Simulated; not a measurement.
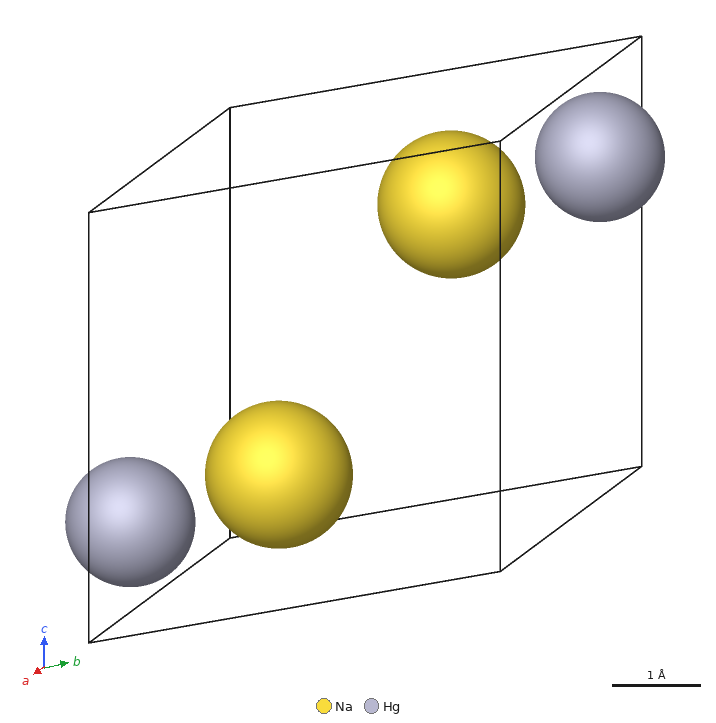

Spheres-only model, viewed slightly off an axis. Thin lines show the simulation cell, with boundary atoms drawn in all their periodic places.

Full input:
```yaml
crystal:
  lattice:
    - [1.8243201, -5.9912262, 0.0]
    - [1.8243201, 5.9912262, 0.0]
    - [0.0, 0.0, 5.0320832]
  atoms:
    - { symbol: Na, position: [0.3441, 0.6559, 0.75] }
    - { symbol: Na, position: [0.6559, 0.3441, 0.25] }
    - { symbol: Hg, position: [0.075226, 0.924774, 0.75] }
    - { symbol: Hg, position: [0.924774, 0.075226, 0.25] }
basis:
  ecutwfc: 420
kpoints:
  mp_grid: { grid: [14, 14, 10] }
  band_path:
    path:
      - [[0.0, 0.0, 0.0], [-0.5, 0.5, 0.0], [-0.27317985, 0.72682015, 0.0]]
      - [[0.27317985, 0.27317985, 0.0], [0.0, 0.0, 0.0], [0.0, 0.0, 0.5], [0.27317985, 0.27317985, 0.5]]
      - [[-0.27317985, 0.72682015, 0.5], [-0.5, 0.5, 0.5], [-0.5, 0.5, 0.0]]
      - [[0.0, 0.0, 0.0], [0.0, 0.5, 0.0], [0.0, 0.5, 0.5], [0.0, 0.0, 0.5], [-0.5, 0.5, 0.5]]
    npoints: 14
hamiltonian:
  xc: pbe
scf:
  occupations: { method: gaussian, width: 0.1 }
  n_extra_bands: 10
output:
  forces: true
  stress: true
  eigenvalues: true
  populations: true
  dos: { projected: true, de: 0.02, nscf_kmesh: { grid: [17, 17, 12] } }
  bader: true
  write_density: true
  write_potential: true
  elf: true
  volumetric_format: npy
```
Run as:
```sh
dft run input.yaml --threads 1 --pin off --max-ram 3072MiB --backend cpu --events-out ev --progress --plain --runs-dir out
```

Calculation details: DFT PBE, scalar-relativistic, plane waves, PAW; an energy cutoff of 420 eV, a 14×14×10 mesh of k-points, Gaussian smearing of 0.1 eV, no spin polarisation.

Question: Give the Bader charge of each element.

Answer: Na +0.75 e; Hg -0.75 e.

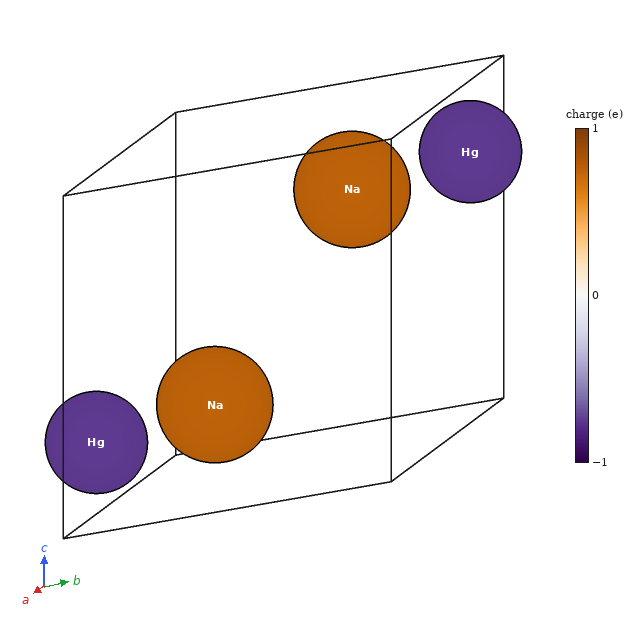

The atoms coloured by those charges.

The structure comes from a structure type filled with these elements by a generator (whether the compound takes this form wasn't checked). Earlier steps of the study may have refined or changed the cell and positions. A calculation with the program used it as input.

A run of the PBE single point behind this (4 atoms in its input) needed 3 min of wall time on one thread of Intel Xeon Platinum 8175M (Skylake/Cascade Lake), with a peak memory of 1.7 GiB. The host was shared with other jobs. The program was a development build.
